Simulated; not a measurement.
This input was run:

```
crystal:
  lattice:
    - [0.0, 3.0625534907, 3.0625534907]
    - [3.0625534907, 0.0, 3.0625534907]
    - [3.0625534907, 3.0625534907, 0.0]
  atoms:
    - { symbol: Ag, position: [0.0, 0.0, 0.0] }
    - { symbol: I, position: [0.5, 0.5, 0.5] }
kpoints:
  mp_grid: { grid: [4, 4, 4] }
hamiltonian:
  xc: hse06
scf:
  occupations: { method: fixed }
  n_extra_bands: 4
output:
  forces: true
  stress: true
  eigenvalues: true
```

Command:
```bash
dft run input.yaml --threads 4 --pin off --max-ram 3686MiB --backend cpu --events-out ev --progress --plain --runs-dir out
```

What does the calculation give for the electronic structure?

There is a gap; over the k points computed it is 1.82 eV (indirect; the smallest direct gap is 3.44 eV). Within the window shown, the tallest peak of the filled states lies 3.7 eV under the valence-band top, at about 9.2 states per eV and cell.

Spin-orbit coupling is left out, which matters for I. The k mesh is coarse, so the curve is spiky and fine features aren't converged.

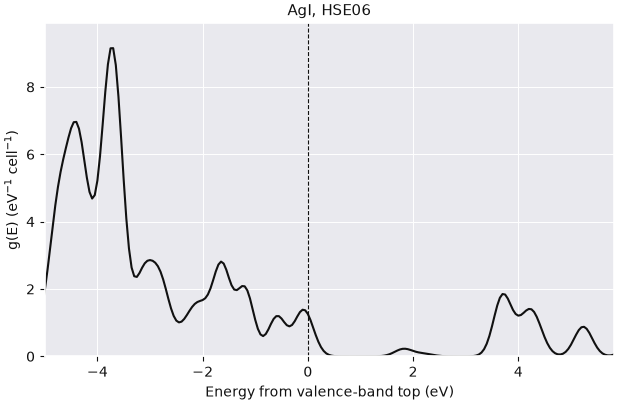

Density of states. Energies are counted from the top of the valence band. The curve is built from the levels of the k mesh with Gaussians 0.4 eV wide, which also blur the band edges.

The HSE06 single point behind this (2 atoms in its input) took 11 s on 4 threads of Arm Neoverse N1. The host was shared with other jobs. The program was a development build.
